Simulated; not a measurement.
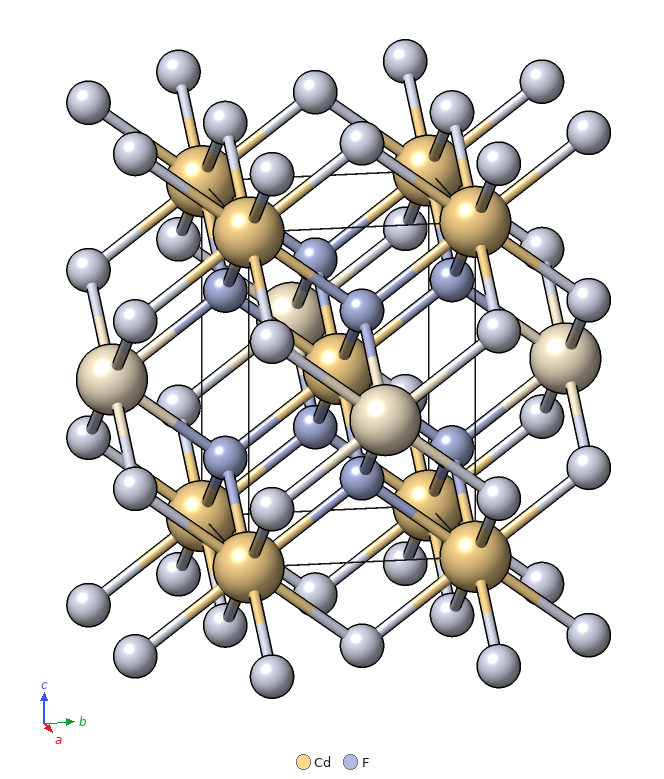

View slightly off an axis, drawn as a ball-and-stick model. Atoms at the boundary of the conventional unit cell (the box) are drawn once for each face, edge or corner they touch. Outside the box, the atoms bonded to those within are drawn, in fainter colours.

CdF$_{2}$, space group I4/mmm (No. 139), a = 3.810 Å, b = 3.810 Å, c = 5.658 Å, α = 90.00°, β = 90.00°, γ = 90.00°. Its origin is a structure type filled with these elements by a generator (whether the compound takes this form wasn't checked). The cell was then strained or its atoms displaced on purpose. It was run through an electronic-structure code as a DFT input.

This one geometry was computed with an electronic-structure code (DFT, plane waves, PAW) at three levels of theory: PBE, HSE06 and r2SCAN. It was relaxed with r2SCAN and then strained.

### Which level gives the highest pressure at this volume, and what does that say about its equilibrium volume?

Highest: PBE (0.2 GPa), which points to the largest equilibrium volume. Lowest, with the smallest volume: r2SCAN (-4.9 GPa). Levels within 0.5 GPa of each other can't be told apart.

### How does the band gap change with the level of theory?

PBE: a gap of 2.85 eV, indirect; r2SCAN: a gap of 3.53 eV, indirect; HSE06: a gap of 4.93 eV, indirect.

### Collect the results in a table.

| level | cutoff (eV) | k-mesh of the run's cell | gap (eV) | pressure (GPa) |
| --- | --- | --- | --- | --- |
| PBE | 420 | 8×8×8 | 2.85 | 0.2 |
| HSE06 | 420 | 6×6×6 | 4.93 | -3.2 |
| r2SCAN | 500 | 8×8×8 | 3.53 | -4.9 |

Gaps are taken on the k-mesh, the band path or extra points of each run.

Wall time of the runs with 3 atoms in the input: PBE single point, 1.5 s; r2SCAN single point, 3.5 s; HSE06 single point, 58 s. They ran on 4 threads of Arm Neoverse N1. Launch command: `dft run input.yaml --threads 4 --pin off --max-ram 3686MiB --backend cpu --events-out ev --progress --plain --runs-dir out`. This isn't a like-for-like benchmark. The hosts were shared, so the times are rough. The program was a development build.
